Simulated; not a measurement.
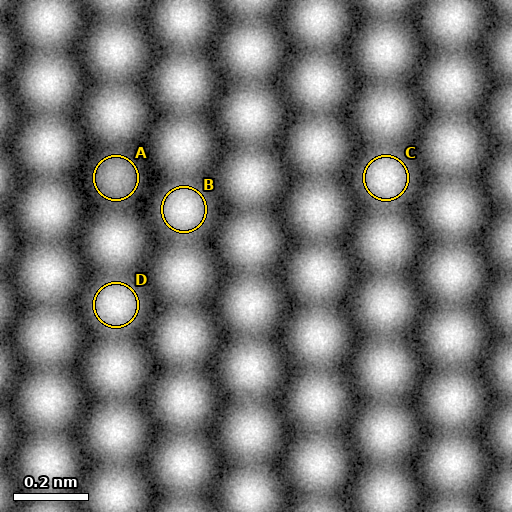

HAADF-like image of Cl (I4_1/amd, No. 141) along [110]. Simulated incoherent Z contrast: every atom adds Z^1.7 spread by a probe of 1.22 Å full width; channelling and multiple scattering are left out. The probe carries 25 % of its weight in a tail 2.5 times as wide. The display is stretched by a gamma of 0.65; percentages refer to the linear signal. Shot noise was added.

The sample is 4 repeats (29.5 Å) thick. One point defect was put into the perfect crystal, without relaxing the atoms around it. Brightness is counted from the darkest point of the image. Host structure: the geometry relaxed with DFT r2SCAN, scalar-relativistic, plane waves, PAW; the starting structure was generated, so it need not be a known form of this composition.

### Which ringed column holds the defect, and does it scatter more or less than its equals?

A; it scatters less. The column holds 4 atoms (Cl) through the sample, and one Cl atom is missing, so its peak drops to about 65 % of that of its equals.

Run time: the r2SCAN cell relaxation behind this (2 atoms in its input) took 3.1 min of wall time on one thread (processor not recorded). The program was a development build.
